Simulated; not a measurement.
Structure (in its standard cell), the input geometry of an electronic-structure calculation (not necessarily at equilibrium); the starting structure was generated, so it need not be a known form of this composition:

```
Ti
1.0
     2.67433    0.00000    0.00000
     0.00000    2.67433    0.00000
     0.00000    0.00000    2.67433
Ti
1
Direct
  0.00000 0.00000 0.00000
```

> Predict the [111] zone-axis pattern (100 kV, kinematic, B = 0.8 Å²).

The spots form a hexagonal net with both shortest vectors at d = 1.89 Å, 60.0° apart. They are -1 1 0 and -1 0 1. The pattern has symmetry 6mm. No reflection of this zone is absent.

Strongest reflections with d > 0.80 Å, one of each family (|F|² from tabulated Gaussian fits of the electron scattering factors, times a small damping for the curvature of the Ewald sphere):

| hkl | d (Å) | I (strongest = 100) |
| --- | --- | --- |
| 1 0 -1 | 1.891 | 100 |
| 2 -1 -1 | 1.092 | 21 |
| 2 0 -2 | 0.946 | 12 |

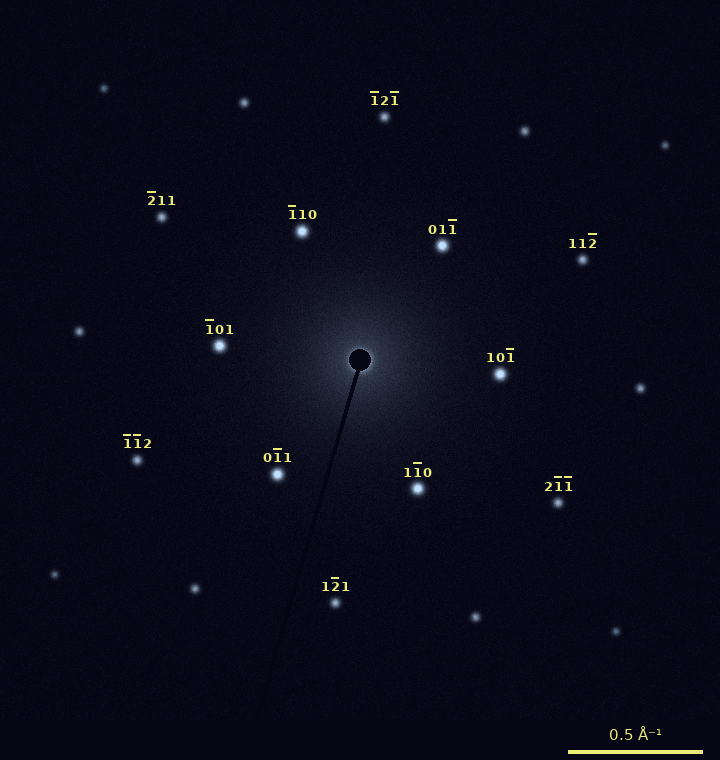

Calculated pattern, seen from the source side with [111] pointing towards the source.

Timing: the run behind this needed 1.3 s of wall time on 2 threads of Arm Neoverse V1. The host was shared, so the time is rough. The program was a development build.
